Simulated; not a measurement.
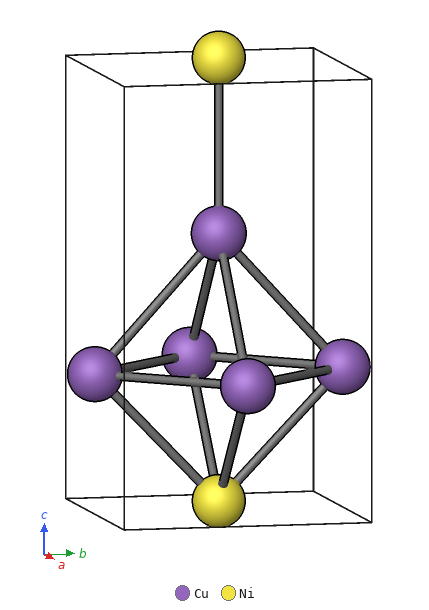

Ball-and-stick representation of a periodic structure, projected slightly off an axis. One conventional unit cell is framed, with atoms on its boundary repeated. Cell: a = 3.36 Å, b = 3.36 Å, c = 5.89 Å, α = 90.00°, β = 90.00°, γ = 90.00°.

It goes back to a random cell made by a generator, so it need not be a real form of the compound. Earlier steps of the study may have refined or changed the cell and positions. It was run through an electronic-structure code as a DFT input.

Question: What is this?

Answer: Composition: Cu3Ni. The atoms follow space group P4mm (No. 99); the Bravais lattice is primitive tetragonal. Counting shared atoms by their share gives 3 Cu, 1 Ni, or 4 atoms. The coordination shell of Ni holds five Cu at about 2.3 to 2.4 Å. Cu takes two kinds of site: 1b with four Cu and one Ni (about 2.5 Å to Cu, 2.3 Å to Ni); 2c with six Cu and two Ni in a distorted cubic arrangement (about 2.4 to 2.5 Å to Cu, 2.4 Å to Ni). The bonds build a three-dimensional framework.

All computed values are from DFT PBE, scalar-relativistic, plane waves, PAW. Settings: a 420 eV plane-wave basis, a 14×14×8 grid in reciprocal space, Gaussian smearing of 0.1 eV, no spin polarisation (a spin-restricted run, not always the ground state).

Question: Does it come out as a metal, or with a gap?

Answer: No gap: in this calculation bands cross the Fermi level.

Question: What does a Bader analysis give?

Answer: Cu -0.01 to +0.03 e; Ni 0.00 e.

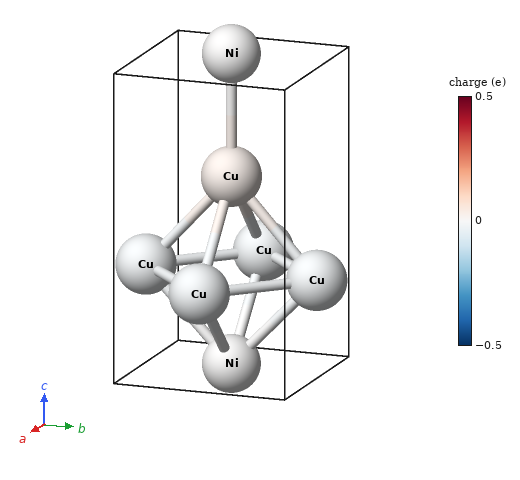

The atoms coloured by those charges. The run's cell of 4 atoms is drawn.

Question: Has the structure come to rest?

Answer: Yes. All forces vanish to within 0.01 eV/Å. The pressure is 0.0 GPa, close to zero.

The PBE single point behind this (4 atoms in its input) took 27 s of wall time on 4 threads of Intel Xeon Platinum 8488C (Sapphire Rapids), with a peak memory of 0.93 GiB. Launch command: `dft run input.yaml --threads 4 --pin off --max-ram 8192MiB --backend cpu --events-out ev --progress --plain --runs-dir out`. The host was shared, and the program was a development build.
